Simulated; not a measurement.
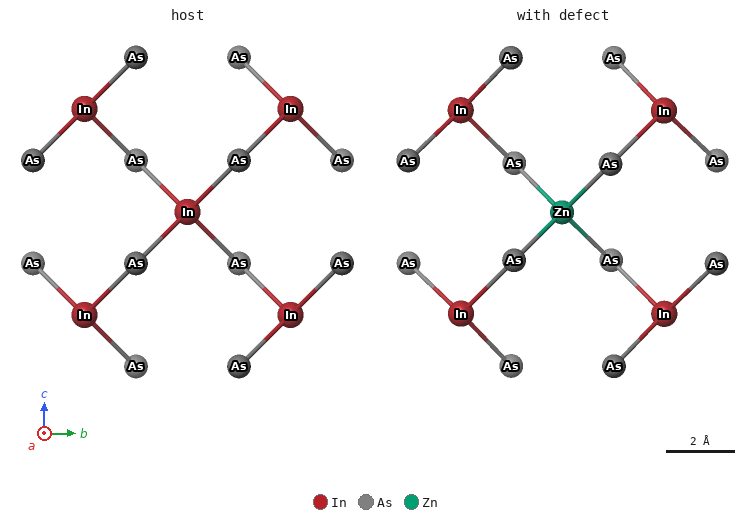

Left: perfect InAs. Right: the same region with one point defect, after relaxing the atoms in a supercell of 64 sites. Style: ball-and-stick. Shown: the atoms within 5.4 Å of one point, in a slice 4.2 Å thick across the line of sight, along the a axis.

Method: DFT, PBEsol, PAW, plane waves. Set-up: plane-wave cutoff 420 eV; k-point mesh 1 × 1 × 1; mesh shifted by (0.25, 0.25, 0.25); no spin polarisation. Fermi-Dirac smearing of 0.01 eV. A uniform background neutralises the charged cell. The axes drawn are those of the host's conventional cell.

What kind of defect was made?

An indium atom is replaced by zinc.

The charge state of the cell is −1.

What does the relaxation do around it?

In the host the In atom has 4 As at 2.64 Å; the Zn atom ends with 4 As at 2.47 to 2.48 Å. Of the host's atoms, an arsenic atom moves furthest from its site, by 0.18 Å.

Limits of the set-up: the cell is charged, on a uniform background, and energies carry no finite-size correction.

Time and hardware: the PBEsol relaxation behind this (64 atoms in its input) took 8.3 s of wall time on one NVIDIA GB300 GPU, with 8 threads of Arm Neoverse V2. The machine was shared with other jobs. The program was a development build.
